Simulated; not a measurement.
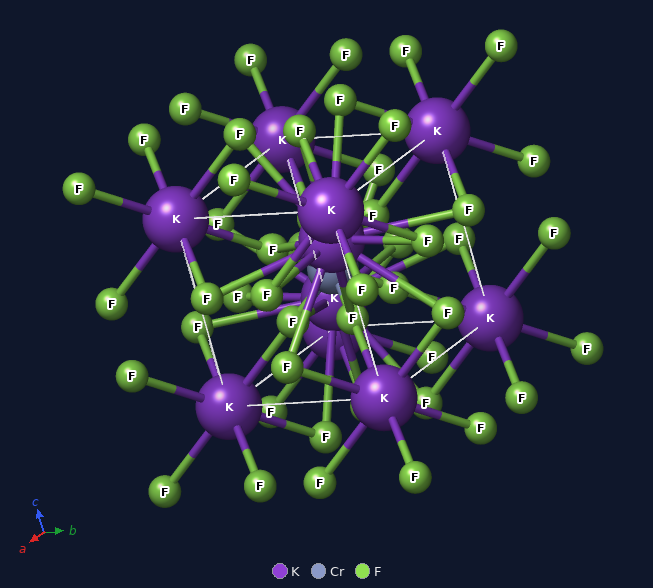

Ball-and-stick representation of a periodic structure, projected slightly off an axis. The lines enclose the simulation cell; boundary atoms appear with their images. A few atoms beyond the faces are included.

```
CELL_PARAMETERS angstrom
0.00000 4.37677 4.37677
4.37677 0.00000 4.37677
4.37677 4.37677 0.00000
ATOMIC_POSITIONS crystal
K 0.25000 0.25000 0.25000
K 0.75000 0.75000 0.75000
K 0.00000 0.00000 0.00000
Cr 0.50000 0.50000 0.50000
F 0.30760 0.69240 0.30760
F 0.30760 0.69240 0.69240
F 0.69240 0.30760 0.69240
F 0.69240 0.30760 0.30760
F 0.30760 0.30760 0.69240
F 0.69240 0.69240 0.30760
```

Method used: DFT, PAW plane waves, PBE+U. It ran with a cutoff energy of 420 eV, k-grid 5×5×5, Gaussian smearing of 0.021 eV, U_eff = 3.87 eV on Cr d, inter-site V terms, collinear spins. The state is ferromagnetic. The pressure of the cell is 23 GPa.

Q: What does a Bader analysis give?

A: K +0.89 e; Cr +1.96 e; F -0.77 e. The transfer is large, as in an ionic solid.

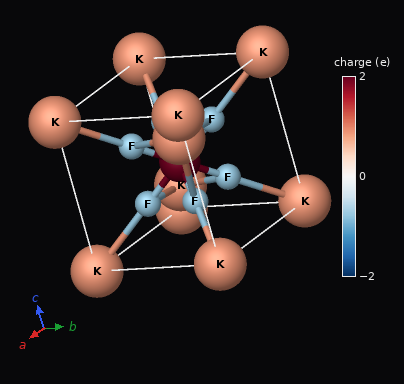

The atoms coloured by those charges.

Where the cell comes from: a generated cell, made by putting these elements into a known structure type (the compound may or may not exist in this form). No relaxation was applied. A calculation with the program used it as input.

At this level of theory the cell isn't at rest (compressed, at 23 GPa and force components up to 8.4 eV/Å), so its distances can differ from those at equilibrium, the more so the softer the solid, and its magnetic state may change on relaxation.

Timing: the run behind this (10 atoms in its input) took 36 s of wall time on 2 threads (processor not recorded). The program was a development build.
